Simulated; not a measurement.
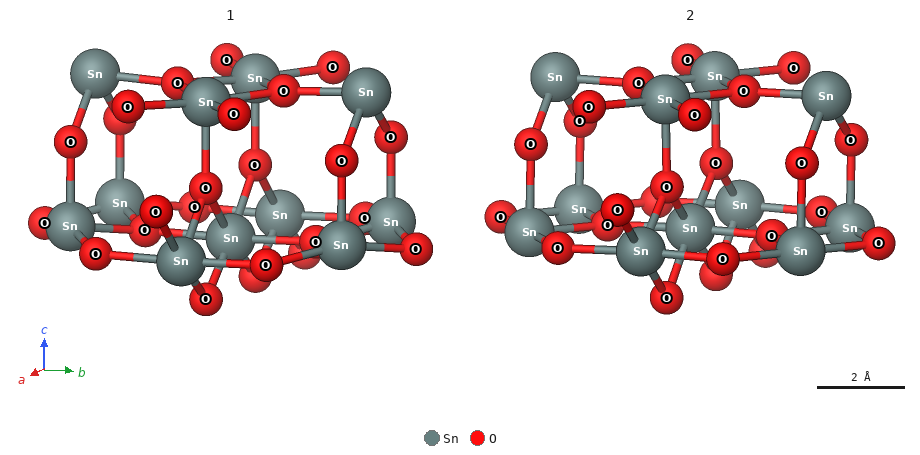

Two geometries of a slab of composition Sn16O32, drawn at one scale. One is the start of a relaxation, the other its converged end. Style: ball-and-stick. Shown: the atoms within 5.0 Å of the atom that moves most (axes of the 2 × 1 repeat of the cell, outlined in the plane, without the vacuum (origin shifted)), slightly off an axis.

Theory: DFT, PBEsol, PAW, plane waves. (plane-wave cutoff 420 eV; k-point mesh 6 × 3 × 1; no spin polarisation; atoms relaxed in a fixed cell; force threshold 0.03 eV/Å; at most 80 steps)

**Which one is relaxed?**

Structure 1 is the relaxed one. After 5 geometry steps the energy has fallen by 1.607 eV per cell of the calculation. The largest force component goes from 2.6 to 0.018 eV/Å. The atom that moves furthest relative to the structure's centre is a Sn atom (0.23 Å at 10° to the normal (−c side)). Largest moves by element: Sn 0.23 Å, O 0.17 Å. The lattice vectors keep their values. Among the contacts that change: O–Sn 2.018 → 2.163 Å, O–Sn 2.131 → 1.990 Å, O–Sn 2.056 → 2.166 Å, O–Sn 2.081 → 1.990 Å. Among the angles between lasting bonds that change: O–Sn–O 179.6° → 164.0°, O–Sn–O 179.4° → 164.0°, O–Sn–O 88.7° → 98.1°.

Cost: the run behind this (48 atoms in its input, 3 SCF iterations) took 8.1 s of wall time on one NVIDIA GB200 GPU, with 8 threads of Arm Neoverse V2. The command was `dft run in.yaml --threads 8 --pin off --max-ram 118750MiB --runs-dir r --events-out ev --progress --plain --backend cuda --devices 0, --max-vram 170GiB`. The host was shared, and the program was a development build.
